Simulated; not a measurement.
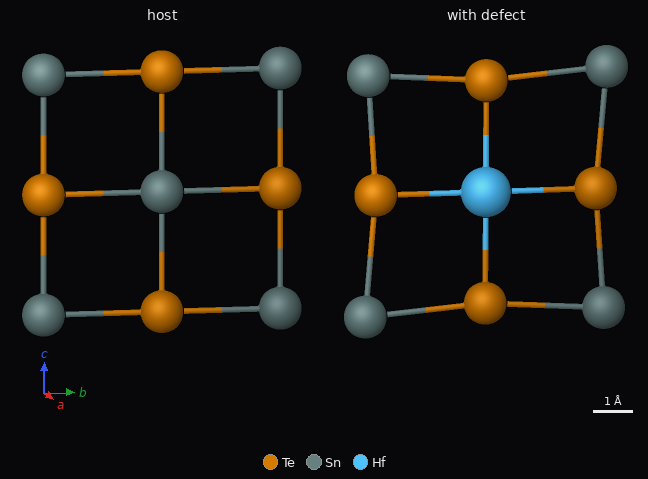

Left: perfect SnTe. Right: the same region with one point defect, after relaxing the atoms in a supercell of 64 sites. Style: ball-and-stick. Shown: the atoms within 5.4 Å of one point, in a slice 3.4 Å thick across the line of sight, slightly off an axis.

Theory: DFT, PBEsol, PAW, plane waves. Set-up: plane-wave cutoff 420 eV; k-point mesh 1 × 1 × 1; mesh shifted by (0.25, 0.25, 0.25); no spin polarisation. Fermi-Dirac smearing of 0.01 eV. The axes drawn are those of the host's conventional cell.

Q: Which defect is it?

A: A tin atom is replaced by hafnium.

The charge state of the cell is 0.

Q: How does the lattice respond?

A: In the host the Sn atom has 6 Te at 3.14 Å; the Hf atom ends with 6 Te at 2.91 to 2.92 Å. Of the host's atoms, a tellurium atom moves furthest from its site, by 0.23 Å.

Cost: the PBEsol relaxation behind this (64 atoms in its input) needed 5.9 s on one NVIDIA GB200 GPU, with 8 threads of Arm Neoverse V2. The machine was shared with other jobs. The program was a development build.
